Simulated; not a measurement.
The input:

```
crystal:
  lattice:
    - [4.3346763534, 0.0, 0.0]
    - [0.0, 4.4068899228, 0.0]
    - [0.0, 0.0, 8.7978317639]
  atoms:
    - { symbol: Sr, position: [0.5, 0.0, 0.8545342299] }
    - { symbol: Sr, position: [0.0, 0.5, 0.1454657701] }
    - { symbol: Br, position: [0.0, 0.0, 0.6361251132] }
    - { symbol: Br, position: [0.5, 0.5, 0.3638748868] }
    - { symbol: F, position: [0.5, 0.5, 0.9741259687] }
    - { symbol: F, position: [0.0, 0.0, 0.0258740313] }
kpoints:
  mp_grid: { grid: [6, 6, 4] }
  band_path:
    path:
      - [0.0, 0.0, 0.0]
      - [0.5, 0.0, 0.0]
      - [0.5, 0.5, 0.0]
      - [0.0, 0.5, 0.0]
      - [0.0, 0.0, 0.5]
      - [0.5, 0.0, 0.5]
      - [0.5, 0.5, 0.5]
      - [0.0, 0.5, 0.5]
    npoints: 1
hamiltonian:
  xc: r2scan
  dispersion: rvv10
scf:
  occupations: { method: fermi_dirac, width: 0.03 }
  n_extra_bands: 5
output:
  forces: true
  stress: true
  eigenvalues: true
```

Launched with:
```bash
dft run input.yaml --threads 2 --pin off --max-ram 2211MiB --backend cpu --events-out ev --progress --plain --runs-dir out
```

What does the calculation give for the electronic structure?

There is a gap; over the k points computed it is 3.88 eV (direct among those points). The upper group of valence states starts about 1.7 eV under the valence-band top (which lies at −2.0 eV on this axis), with a gap beneath it; it holds about 12 electrons a cell.

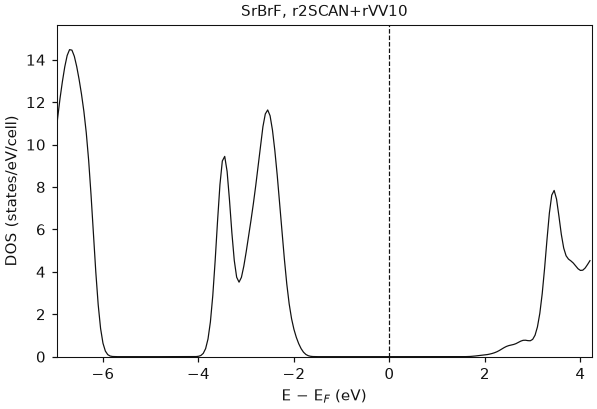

Density of states. Energies are counted from the Fermi level. The curve is built from the levels of the k mesh with Gaussians 0.3 eV wide, which also blur the band edges.

Run time: the r2SCAN+rVV10 single point behind this (6 atoms in its input) took 22 s on 2 threads of Arm Neoverse V2, with a peak memory of 0.93 GiB. The host was shared, and the program was a development build.
